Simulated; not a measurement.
Input file:

```
crystal:
  lattice:
    - [0.0, 2.8598503717, 2.8598503717]
    - [2.8598503717, 0.0, 2.8598503717]
    - [5.7197007434, 5.7197007434, 0.0]
  atoms:
    - { symbol: Ti, position: [1.0, 0.0, 0.0], spin: 1.0 }
    - { symbol: Si, position: [0.25, 0.25, 0.125] }
    - { symbol: Ti, position: [1.0, 0.0, 0.5], spin: -1.0 }
    - { symbol: Si, position: [0.25, 0.25, 0.625] }
basis:
  ecutwfc: 420
kpoints:
  mp_grid: { grid: [12, 12, 6] }
hamiltonian:
  xc: pbesol
scf:
  occupations: { method: gaussian, width: 0.1 }
  lower_state_search: "off"
output:
  forces: true
  stress: true
  eigenvalues: true
  populations: true
  write_density: true
  write_potential: true
  elf: true
  volumetric_format: npy
magnetization:
  spin_polarized: true
```

Launched as:

```sh
dft run input.yaml --threads 1 --pin off --max-ram 2560MiB --backend cpu --events-out ev --progress --plain --runs-dir out
```

Space group F-43m (the run itself found R3m); started from the zinc blende prototype, which need not be the ambient phase; the program warned that a starting moment wasn't kept; spin-polarised, but the moments vanished.

These are results of an electronic-structure code, DFT PBEsol, scalar-relativistic, plane waves, PAW, not measurements.

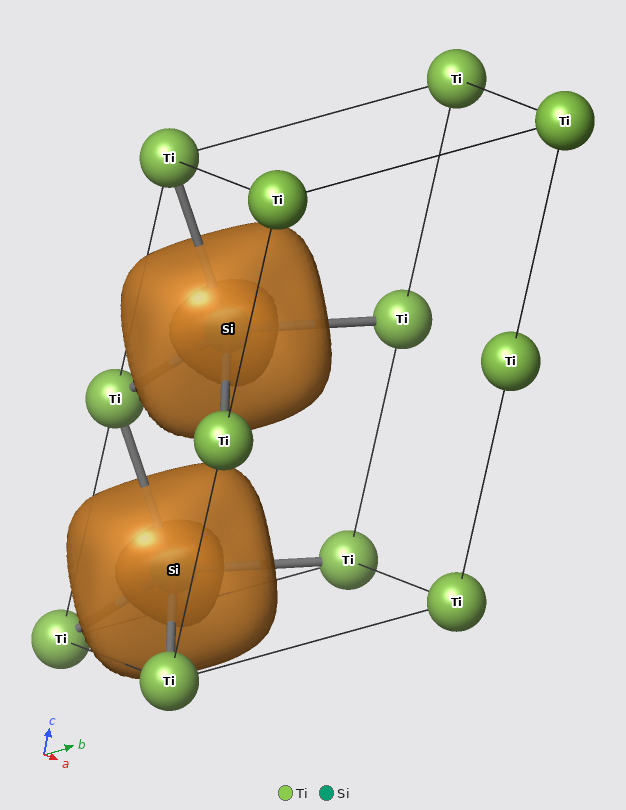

TiSi. Isosurface of the electron localisation function at 0.65 (orange), seen slightly off an axis. Only the valence region is drawn (cores and ρ < 0.01 e/Å³ removed). Sticks mark near contacts.

Core electrons are frozen (PAW), and the valence fields are smoothed inside the atomic spheres.

Question: Describe the localisation domains.

Answer: The ELF exceeds this value in two regions wrapped around Si (the valence shell of each), counted in one cell of 4 atoms. Regions shared between cells count once. Along the contacts the grid gives the following. Ti–Si (2.48 Å): the ELF peaks at about 0.85 in the valence shell of Si, 0.9 Å from its nucleus, and is about 0.60 at the midpoint.

Time and hardware: a run of the PBEsol single point behind this (4 atoms in its input) needed 42 s of wall time on one thread of Arm Neoverse V2, with a peak memory of 0.5 GiB. The host was shared, and the program was a development build.
